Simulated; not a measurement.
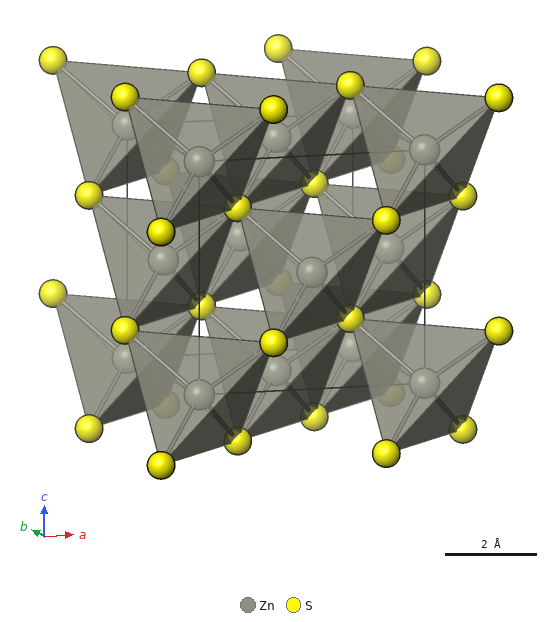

Figure 1. The structure (polyhedral view of the cell 4 times as large as that of the calculation, set on its symmetry axes, seen slightly off an axis; polyhedra are completed across the faces of the cell).

**ZnS: band-structure calculation**

- system: ZnS (F-43m, 2 atoms in the cell)
- method: DFT, r2SCAN, plane waves, PAW, no spin polarisation

The structure was built on a prototype by a generator. The geometry comes from this level: r2SCAN (a point of a series of strains). It belongs to a series of runs on one base structure; here: hydrostatic strain -3.4%.

### Output
```
scf.n_extra_bands = 4 over 9 filled bands (N_el = 18.0): the run solves 13 bands
Engine: dft, aarch64-unknown-linux-gnu
Pseudopotentials: kind: paw
Pseudopotential: Zn, paw, valence charge 12, recommended cutoff 500 eV (meta_gga), Zn.paw
Pseudopotential: S, paw, valence charge 6, recommended cutoff 500 eV (meta_gga), S.paw
Functional definition: r2SCAN
  parameter k0 = 0.174
  parameter k1 = 0.065
  parameter a1 = 4.9479
  exchange = r2scan_x(k0 = k0, k1 = k1, a1 = a1)
  correlation = r2scan_c
Crystal: 2 atoms, lattice volume = 35.275 Å³
Basis set: ecut = 500 eV, 893 PW (Γ), exchange–correlation on 108×108×108 points (64 copies of the dense FFT grid, shifted against one another)
Bands: 13, of which v1, the nominal top of the filled ones, is band 9 counted from 1 (8 counted from 0)
Symmetry: 24 space group operations
Space group: F-43m (ITA 216), of the structure as read, at distance tolerance 3.3e-5 Å
k-points: 29 of 512 (time reversal used)
Non-local potential: Zn, projectors of the file, l = 0: 2, l = 1: 2, l = 2: 3, l = 3: 1
Non-local potential: S, projectors of the file, l = 0: 2, l = 1: 2, l = 2: 2
PAW form: soft (Blöchl's): semilocal exchange-correlation on the pseudo side does not see the compensation charge
PAW frozen core: Zn, regenerated for the run's functional (the file was generated under x = pbe(κ = 0.804, μ = 0.2195149727645171), c = pbe(β = 0.06672455060314922))
PAW frozen core: S, regenerated for the run's functional (the file was generated under x = pbe(κ = 0.804, μ = 0.2195149727645171), c = pbe(β = 0.06672455060314922))
PAW one-centre angular grid: Zn, 590 points (default); XC on 261 of its mesh's 2673 points in the sphere
PAW one-centre angular grid: S, 302 points (default); XC on 160 Gauss nodes
Initial density: superposition of atomic densities (neutral atoms: chi_scale 0, normalization atom), corrected by the library's trained network
Initial wavefunctions: pseudopotential atomic-orbital guess
Functional: x = r2scan, c = r2scan; τ floored in thin density (d = 2e-4 eV/Å³)
SCF iter   1: F=—  HF=-4233.334488 eV  |F-HF|=—  |Δ(HF+E_count)|=         —  Δρ=1.61e-2  dr2=4.68e-2  dr2_τ=9.99e-3  ethr=1.77e-3  ⟨swp⟩=4.8  Hψ=2070  notcnv=0  defer=44
preconditioner: auto → none  [insulator: Δε(μ)=3.183 eV  Ē_g=13.636 eV  n_scr=14 (ndim 8)  ℏωp=26.5 eV  f_vac=0.010  ε∞_Penn≈4.8]
SCF iter   2: F=—  HF=-4233.343598 eV  |F-HF|=—  |Δ(HF+E_count)|=   9.11e-3  Δρ=5.44e-3  dr2=9.35e-3  dr2_τ=3.67e-4  ethr=2.60e-4  ⟨swp⟩=2.2  Hψ=913  notcnv=0  defer=52
SCF iter   3: F=—  HF=-4233.337874 eV  |F-HF|=—  |Δ(HF+E_count)|=   5.72e-3  Δρ=2.99e-3  dr2=1.28e-3  dr2_τ=8.45e-6  ethr=5.20e-5  ⟨swp⟩=2.1  Hψ=678  notcnv=0  defer=53
SCF iter   4: F=—  HF=-4233.338292 eV  |F-HF|=—  |Δ(HF+E_count)|=   4.18e-4  Δρ=4.16e-4  dr2=8.57e-5  dr2_τ=4.47e-6  ethr=7.11e-6  ⟨swp⟩=3.0  Hψ=933  notcnv=0  defer=53
SCF iter   5: F=—  HF=-4233.338265 eV  |F-HF|=—  |Δ(HF+E_count)|=   2.75e-5  Δρ=1.84e-4  dr2=1.11e-5  dr2_τ=1.42e-7  ethr=4.76e-7  ⟨swp⟩=2.1  Hψ=469  notcnv=0  defer=2
SCF iter   6: F=-4233.338263 eV  HF=-4233.338263 eV  |F-HF|=1.02e-8  |Δ(HF+E_count)|=   1.24e-6  Δρ=1.13e-5  dr2=4.76e-8  dr2_τ=3.05e-9  ethr=5.56e-10  ⟨swp⟩=6.0  Hψ=2405  notcnv=0
SCF 1 converged in 6 iterations: F = -4233.338263 eV  dr2 = 4.76e-8
  greatest PAW one-centre occupation: 0.982 electrons in one spin orbital (limit 2), on the Zn atom at site 0 (counted from 0), in its partial waves of l = 2
NSCF: frozen V_eff on 6 k-points
SCF converged after 6 iterations
Free energy (F): -4233.338263 eV
Harris-Foulkes:  -4233.338263 eV  (|F-HF|=1.02e-8)
Internal energy: -4233.338263 eV  (E = F + TS)
E sigma→0 (E₀):  -4233.338263 eV
Fermi energy:    7.072383 eV
--- Per-component energies (eV) ---
  E_band       = 17.634873
  E_kinetic    = 240.620275
  E_local      = -1972.491089  (includes V_loc(G=0)·N_el)
  E_nonlocal   = 645.630027
  E_hartree    = 830.245637
  E_xc         = -217.553806
  E_vxc        = -150.698223  (∫ρ·V_xc dr)
  E_paw        = -2458.460609  (= ΣΔE_a)
  E_vpaw       = -413.363376  (= ΣTr[D̂ρ^β])
  E_aug_tail   = -0.000037  (compensation charges beyond the density's cutoff)
  E_vtau       = 7.445142  (kinetic-family band-sum trace: ∫τ·v_τ [+ j·A + Jᵃ·Aᵃ] dr)
  E_ewald      = -1301.036277
  E_core_change = -0.292385  (= ΣΔE_core)
  E_smearing   = -0.000000  (= −TS)
  E_closure    = 0.000000  (closes the sum)
  Σ components = -4233.338263   (vs F -4233.338263, Δ=0.00e0)
--- Forces (eV/Å), atoms counted from 1 ---
  atom   1  Zn     0.00000000    -0.00000000     0.00000000
  atom   2  S     -0.00000000     0.00000000     0.00000000
  max |Σ_I F_I| component: 7.40e-17 eV/Å
--- Stress (GPa, compression-positive) ---
       10.214707       0.000000      -0.000000
        0.000000      10.214707       0.000000
       -0.000000       0.000000      10.214707
  P = ⅓ Tr σ = 10.2147 GPa (102.147 kbar)
--- Band table (eV; the first three rows and the last of 29) ---
  k-point 0: bands = ["-7.4857", "0.0490", "0.0490", "0.0490", "0.7416", "0.7416", "7.0724", "7.0724", "7.0724", "10.2651", "13.8147", "13.8147", "13.8147"]
  k-point 1: bands = ["-7.3413", "0.0416", "0.0767", "0.0767", "0.7392", "0.7392", "5.8978", "6.8884", "6.8884", "11.0331", "13.8193", "14.1155", "14.1155"]
  k-point 2: bands = ["-6.9600", "0.0695", "0.1378", "0.1378", "0.7434", "0.7434", "3.9328", "6.4913", "6.4913", "11.3930", "14.5195", "14.5195", "14.8156"]
  k-point 28: bands = ["-5.9039", "0.1827", "0.4404", "0.6157", "0.6878", "1.2702", "1.8466", "3.6562", "3.8232", "13.0646", "14.1300", "15.6643", "15.7248"]
```

### File bands.tsv
```
# k_distance	band_0	band_1	band_2	band_3	band_4	band_5	band_6	band_7	band_8	band_9	band_10	band_11	band_12
# fermi_ev = 7.072383
# lock_threshold_ev = 1e-6
# [0, 0, 0] at k_distance = 0.000000
# [-0.5, -0.5, 0] at k_distance = 1.206900
# [-0.375, -0.375, 0.25] at k_distance = 1.633604
# [-0.375, 0, 0.375] at k_distance = 2.372677
# [0, 0, 0.5] at k_distance = 3.111749
# [-0.5, -0.25, 0.25] at k_distance = 3.965157
# levels_relative_to = fermi_ev
# free_energy_ev = -4233.338263
# largest_residual_norms_ev = 4.706e-3 8.381e-4 1.361e-3 2.428e-3 7.100e-4 1.130e-3 7.627e-4 9.353e-4 9.972e-4 8.444e-4 8.273e-4 1.316e-3 1.260e-3
0.000000	-14.558072	-7.023346	-7.023346	-7.023346	-6.330816	-6.330816	0.000000	0.000000	0.000000	3.192711	6.742276	6.742276	6.742276
1.206900	-12.984324	-7.156536	-6.561312	-6.561312	-6.226124	-6.068741	-5.086734	-2.735442	-2.735442	3.449687	4.398722	12.657068	13.530594
1.633604	-13.014480	-6.970143	-6.645936	-6.483710	-6.283111	-5.885015	-5.277794	-3.762190	-2.223422	4.345068	6.641391	10.279854	10.585660
2.372677	-13.014480	-6.970143	-6.645936	-6.483710	-6.283111	-5.885015	-5.277794	-3.762190	-2.223422	4.345068	6.641391	10.279854	10.585660
3.111749	-13.384050	-6.869806	-6.869806	-6.289678	-6.289678	-6.270353	-6.036232	-1.070480	-1.070480	4.012452	7.249905	7.249905	9.808656
3.965157	-12.976319	-6.889668	-6.631941	-6.456666	-6.384580	-5.802155	-5.225751	-3.416146	-3.249193	5.992197	7.057629	8.591884	8.652407
```

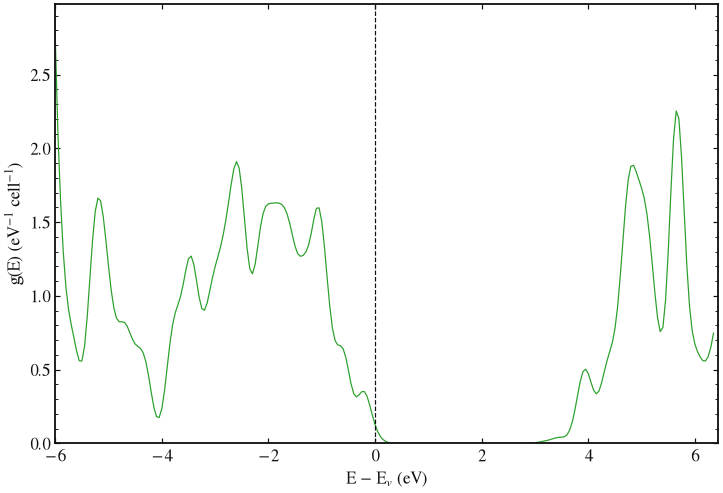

Figure 2. Density of states (the curve is built from the levels of the k mesh with Gaussians 0.3 eV wide, which also blur the band edges), with energies from the valence-band top. There is a gap of 3.19 eV on the k-point mesh. Small ripples come from the finite k-point mesh.

The run was set up as follows.

### Input
```yaml
crystal:
  lattice:
    - [0.0, 2.6030256899, 2.6030256899]
    - [2.6030256899, 0.0, 2.6030256899]
    - [2.6030256899, 2.6030256899, 0.0]
  atoms:
    - { symbol: Zn, position: [0.0, 0.0, 0.0] }
    - { symbol: S, position: [0.25, 0.25, 0.25] }
kpoints:
  mp_grid: { grid: [8, 8, 8] }
  band_path:
    path:
      - [0.0, 0.0, 0.0]
      - [-0.5, -0.5, 0.0]
      - [-0.375, -0.375, 0.25]
      - [-0.375, 0.0, 0.375]
      - [0.0, 0.0, 0.5]
      - [-0.5, -0.25, 0.25]
    npoints: 1
hamiltonian:
  xc: r2scan
scf:
  occupations: { method: fixed }
  n_extra_bands: 4
output:
  forces: true
  stress: true
  eigenvalues: true
```

Run as:
```bash
dft run input.yaml --threads 4 --pin off --max-ram 3686MiB --backend cpu --events-out ev --progress --plain --runs-dir out
```

### Key numbers

| quantity | value |
| --- | --- |
| outcome | converged |
| space group (tolerance 0.01 Å) | F-43m (216) |
| electrons treated | 18 |
| free energy | −4233.3383 eV |
| Fermi energy | 7.072 eV |
| gap on the k-point mesh | 3.19 eV |
| pressure | 10.21 GPa |
| largest force (length of the vector) | under 0.001 eV/Å |
| hardware | 4 threads of an Arm (aarch64) CPU, shared host |
| wall time | 2.7 s (CPU time 8.6 s) |
| peak memory | 0.4 GiB |

### Notes

The cell is under a pressure of 10.2 GPa at this level, so it is not at its volume of zero pressure.
